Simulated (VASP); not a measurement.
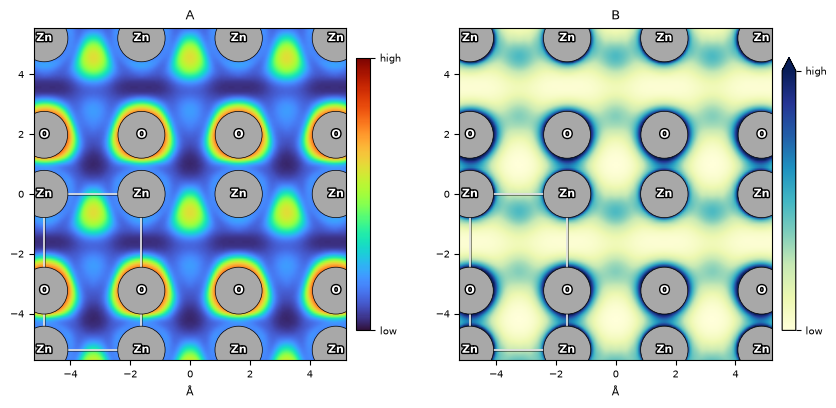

ZnO: 2 fields on the (001) plane of the calculation cell, with unlabelled colour scales. Grey discs cover the atomic cores.

Space group P6₃mc; a generated structure, not necessarily the stable one.

Theory: Kohn-Sham DFT of a periodic cell, PBEsol, VASP PAW PBE potentials, recommended (VASP).

Q: Which field does each panel show? The fields are: electron localisation function and valence pseudo-density.

A: Panel A: electron localisation function. Panel B: valence pseudo-density. From the grid: Zn–O (1.98 Å): ρ is about 0.57 e/Å³ halfway; the ELF peaks at about 0.85 in the valence shell of O, 0.6 Å from its nucleus, and is about 0.30 at the midpoint (no shared electron pair shows on this line).

The PBEsol single point behind this (8 atoms in its input) took 62 s of wall time on one MPI rank of Intel Xeon 6975P-C (Granite Rapids). The command was `mpirun -np 1 vasp_std > vasp.out`. The host was shared, so the time is rough.
